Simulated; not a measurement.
BPt: space group P6_3/mmc (No. 194), a = 3.299 Å, b = 3.299 Å, c = 9.962 Å, α = 90.00°, β = 90.00°, γ = 120.00°. Source: the end point of a relaxation with the program, DFT PBE, scalar-relativistic, plane waves, PAW; the starting structure was generated, so it need not be a known form of this composition. Forms under 0.4 % of the area are left out.

Q: What shape follows from the Bravais–Friedel–Donnay–Harker rule?

A: The forms computed, by share of the surface:

```json
{"form": "{002}", "faces": "2", "d (Å)": "4.981", "share of area (%)": "42.4"}
{"form": "{100}", "faces": "6", "d (Å)": "2.857", "share of area (%)": "28.9"}
{"form": "{101}", "faces": "12", "d (Å)": "2.746", "share of area (%)": "28.8"}
```

Widths along a, b and c stand as 1.00 : 1.00 : 0.50.

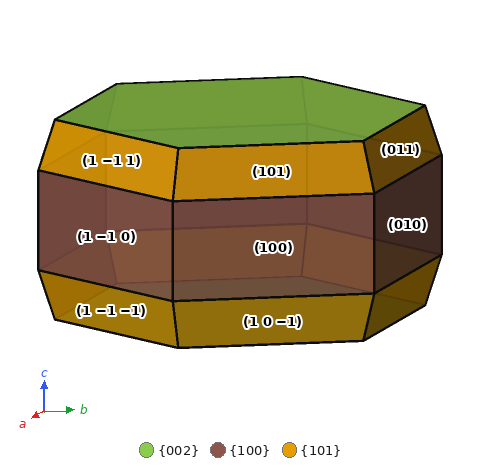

The computed shape, faces indexed. The rule is geometric and ignores bonding and growth conditions.

Run time: a run of the PBE cell relaxation behind this (8 atoms in its input) needed 59 s on one thread of Intel Xeon 6975P-C (Granite Rapids). The host was shared, so the time is rough. The program was a development build.
